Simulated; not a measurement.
Input

```
crystal:
  lattice:
    - [-2.0750727, 2.0750727, 8.8307467]
    - [2.0750727, -2.0750727, 8.8307467]
    - [2.0750727, 2.0750727, -8.8307467]
  atoms:
    - { symbol: Al, position: [0.829335, 0.829335, 0.0] }
    - { symbol: Al, position: [0.170665, 0.170665, 0.0] }
    - { symbol: In, position: [0.5, 0.5, 0.0] }
    - { symbol: As, position: [0.407304, 0.907304, 0.5] }
    - { symbol: As, position: [0.092696, 0.592696, 0.5] }
    - { symbol: As, position: [0.75, 0.25, 0.5] }
basis:
  ecutwfc: 420
kpoints:
  mp_grid: { grid: [10, 10, 10] }
  band_path:
    path:
      - [[0.0, 0.0, 0.0], [0.0, 0.0, 0.5], [0.25, 0.25, 0.25], [0.0, 0.5, 0.0], [0.0, 0.0, 0.0], [0.5, 0.5, -0.5], [0.26380422, 0.73619578, -0.26380422]]
      - [[-0.26380422, 0.26380422, 0.26380422], [0.0, 0.0, 0.0]]
      - [[0.0, 0.0, 0.5], [-0.02760843, 0.02760843, 0.5]]
      - [[0.5, 0.5, -0.02760843], [0.5, 0.5, -0.5]]
    npoints: 14
hamiltonian:
  xc: pbe
scf:
  occupations: { method: gaussian, width: 0.02 }
  n_extra_bands: 15
output:
  forces: true
  stress: true
  eigenvalues: true
  populations: true
  dos: { projected: true, de: 0.02, nscf_kmesh: { grid: [15, 15, 15] } }
  bader: true
  write_density: true
  write_potential: true
  elf: true
  volumetric_format: npy
```

Command:

```sh
dft run input.yaml --threads 4 --pin off --max-ram 8192MiB --backend cpu --events-out ev --progress --plain --runs-dir out
```

Below, planes, directions and counts refer to the conventional cell (a = 4.15 Å, b = 4.15 Å, c = 17.66 Å, α = 90.00°, β = 90.00°, γ = 90.00°).

Space group I-4m2; a structure generated by program, which may or may not match a known phase.

These are results of DFT PBE, scalar-relativistic, plane waves, PAW, not measurements.

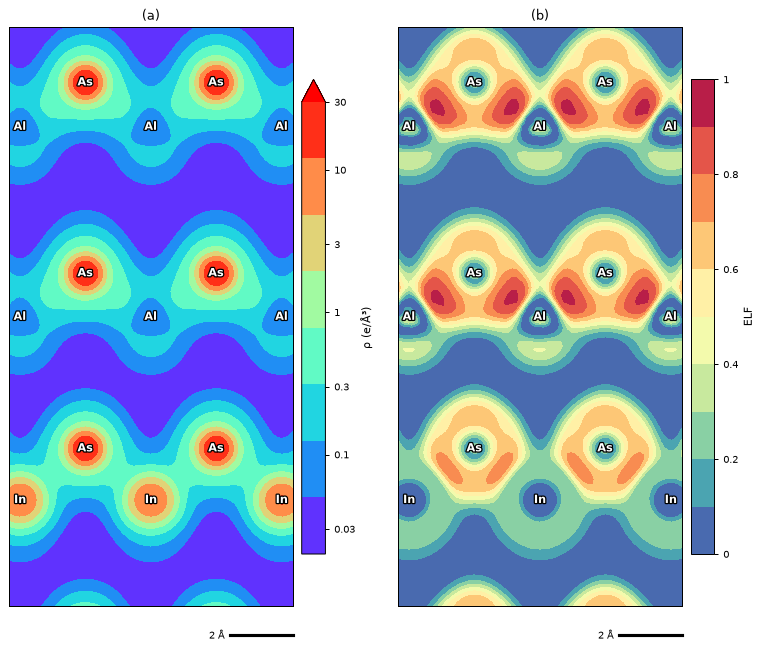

Al$_{2}$InAs$_{3}$. (a) valence charge density (pseudo); (b) ELF on the (100) plane of the conventional cell.

In a PAW calculation such maps are meaningful between the atoms, not at the nuclei.

Q: Interpret the plot.

A: The section cuts through Al, In and As sites. Al–As (2.49 Å): the density is about 0.46 e/Å³ at the midpoint; the ELF peaks at about 0.90 between the atoms; a covalent bond. In–As (2.64 Å): ρ is about 0.4 e/Å³ halfway; the ELF peaks at about 0.75 between the atoms. Between the atoms the lowest density in this plane is 0.01 e/Å³.

Q: What Bader charges does the calculation give?

A: Electrons move from Al and In towards As. Bader charges: Al +1.92, In +0.75 and As −1.91 to −1.34 e.

Timing: a run of the PBE single point behind this (6 atoms in its input) took 99 s of wall time on 4 threads of Arm Neoverse V2, with a peak memory of 1.4 GiB. The host was shared with other jobs. The program was a development build.
